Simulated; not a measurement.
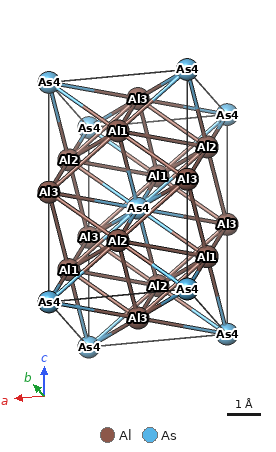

Solid Al₃As (a generated structure, set up in I4/mmm), before the relaxation. The picture is a ball-and-stick view of the conventional cell (2 times the calculation's cell), seen from a free direction. Lengths and directions refer to the drawn axes.

Level of theory: DFT PBE, scalar-relativistic, plane waves, PAW.

The input:
```yaml
crystal:
  lattice:
    - [-2.2157640426, 2.2157640426, 3.5734159064]
    - [2.2157640426, -2.2157640426, 3.5734159064]
    - [2.2157640426, 2.2157640426, -3.5734159064]
  atoms:
    - { symbol: Al, position: [0.75, 0.25, 0.5] }
    - { symbol: Al, position: [0.25, 0.75, 0.5] }
    - { symbol: Al, position: [0.5, 0.5, 0.0] }
    - { symbol: As, position: [0.0, 0.0, 0.0] }
basis:
  ecutwfc: 420
kpoints:
  mp_grid: { grid: [14, 14, 14] }
hamiltonian:
  xc: pbe
scf:
  occupations: { method: gaussian, width: 0.1 }
output:
  forces: true
  stress: true
  eigenvalues: true
relax:
  adjacent_minimum: "off"
  f_tol: 0.01
  max_steps: 80
  cell: { stress_tol: 0.05 }
```

Launched with:
```bash
dft run input.yaml --threads 1 --pin off --max-ram 2560MiB --backend cpu --events-out ev --progress --plain --runs-dir out
```

> Where does the relaxation end?

The atoms keep their places relative to the cell (all moves are under 0.005 Å). The volume changes by −0.5 %, with a = b 4.432 → 4.035 Å (−8.9 %), c 7.147 → 8.582 Å (+20.1 %). Among the contacts that change: Al1–Al2 3.134 → 2.853 Å, Al3–As4 3.134 → 2.853 Å, Al1–As4 2.846 → 2.945 Å, Al1–Al3 2.846 → 2.945 Å. The space group stays I4/mmm (No. 139). Over 9 accepted moves (12 points after the start) the energy falls by 42.0 meV per atom. All forces vanish by symmetry, so only the cell relaxes. Pressure: 0.48 GPa at the start and −0.01 GPa at the end. The line search rejected the trial step at point 10 of the run, counted from 0. At 2 points the geometry stayed and the basis and grid were re-selected for the new cell (energy shift of 1.5 meV per atom at most each time). The run took 3.5 min on 1 thread of Arm Neoverse V2, with other jobs on the host, peak memory 0.54 GiB.

Final geometry:

```
Al As
1.0
    -2.01747    2.01747    4.29084
     2.01747   -2.01747    4.29084
     2.01747    2.01747   -4.29084
Al As
3 1
Direct
  0.75000 0.25000 0.50000
  0.25000 0.75000 0.50000
  0.50000 0.50000 0.00000
  0.00000 0.00000 0.00000
```

The end point in the same view:

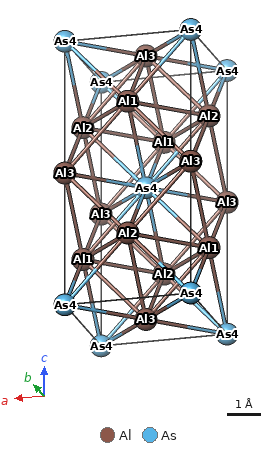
